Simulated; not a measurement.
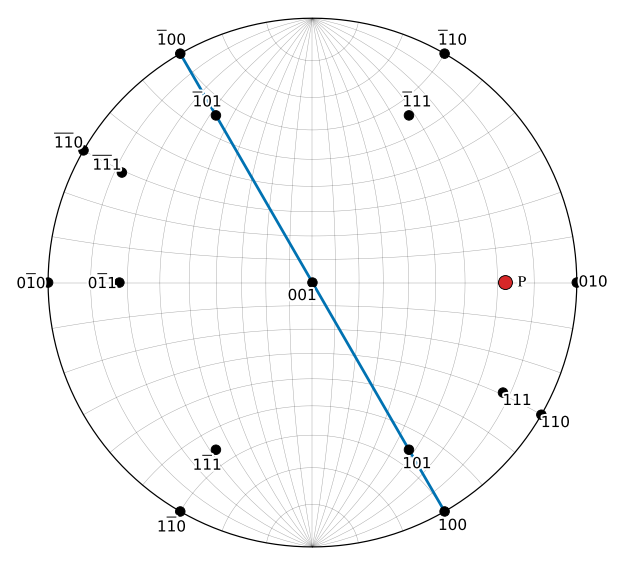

Crystal: Rh2O3, the geometry relaxed with DFT, PBE, plane waves, PAW; the starting structure was generated, so it need not be a known form of this composition. Stereographic projection of plane normals (upper hemisphere) centred on (0 0 1). Symmetry computed with spglib at a tolerance of 0.002 Å; standard conventional cell.

a = 5.175 Å, b = 5.175 Å, c = 14.024 Å, α = 90.00°, β = 90.00°, γ = 120.00°.

Q: Index the pole marked P.

A: P is (0 1 1), in four indices (0 1 −1 1), 72.3° from the centre.

Q: Which zone does the coloured great circle trace?

A: The zone [0 1 0]: its poles satisfy k = 0.

Q: What is the angle between the normals of (−1 0 1) and (0 1 1), and what are their d_hkl = 1/|g|?

A: 111.2°; d = 4.269 Å and 4.269 Å.

Timing: the PBE relaxation behind this (10 atoms in its input) took 32 s (wall time) on 2 threads of AMD EPYC 7R13 (Zen 3), with a peak memory of 0.67 GiB. The host was shared with other jobs. The program was a development build.
